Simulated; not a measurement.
System: Y.

Input

```
crystal:
  lattice:
    - [-2.0627075919, 2.0627075919, 2.0627075919]
    - [2.0627075919, -2.0627075919, 2.0627075919]
    - [2.0627075919, 2.0627075919, -2.0627075919]
  atoms:
    - { symbol: "Y", position: [0.0, 0.0, 0.0], spin: 0.256 }
hamiltonian:
  xc: r2scan
  pseudopotentials:
    kind: paw
    paw:
      "Y": "pseudopotentials/Y.paw"
basis:
  ecutwfc: 500
  fft_grid_basis: typed
kpoints:
  mp_grid: { grid: [18, 18, 18], shift: [0, 0, 0] }
magnetization:
  spin_polarized: true
scf:
  occupations: { method: fermi_dirac, width: 0.05 }
output:
  stress: true
  write_density: true
  write_potential: true
  elf: true
  volumetric_format: npy
```

Below, planes, directions and counts refer to the conventional cell (a = 4.13 Å, b = 4.13 Å, c = 4.13 Å, α = 90.00°, β = 90.00°, γ = 90.00°).

Space group Im-3m; set up as Y, bcc; a generated structure, not necessarily the stable one; changed on purpose from its base cell (volume × 1.04); spin-polarised.

All numbers below come from DFT, r2SCAN, plane waves (500 eV) with PAW, scalar-relativistic.

What can the converged valence pseudo-density and electron localisation function tell about the bonding?

Answer. Y–Y (3.57 Å): ρ is about 0.08 e/Å³ halfway; the ELF is about 0.15 at the midpoint: no localised pair shows between them.

Metal or insulator at this level of theory?

Answer. It has no gap at the Fermi level in this calculation.

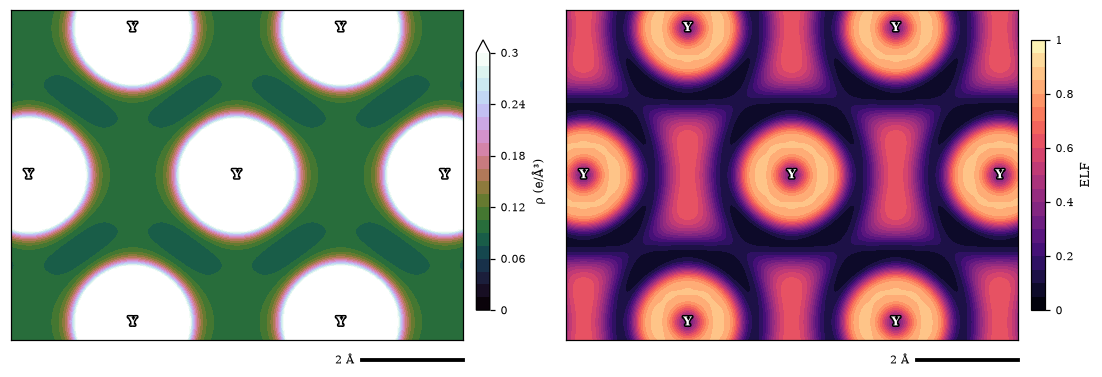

Computed valence pseudo-density and electron localisation function on the (110) plane of the conventional cell, in this order. 

The density is the valence pseudo-density of a PAW calculation; it isn't the true density close to the nuclei.

Cost: a run of the r2SCAN equation of state behind this needed 11 s of wall time on 2 threads of Arm Neoverse V2, with a peak memory of 0.4 GiB. Command: `dft run input.yaml --threads 2 --pin off --max-ram 6144MiB --backend cpu --events-out ev --progress --plain --runs-dir out`. The host was shared, and the program was a development build.
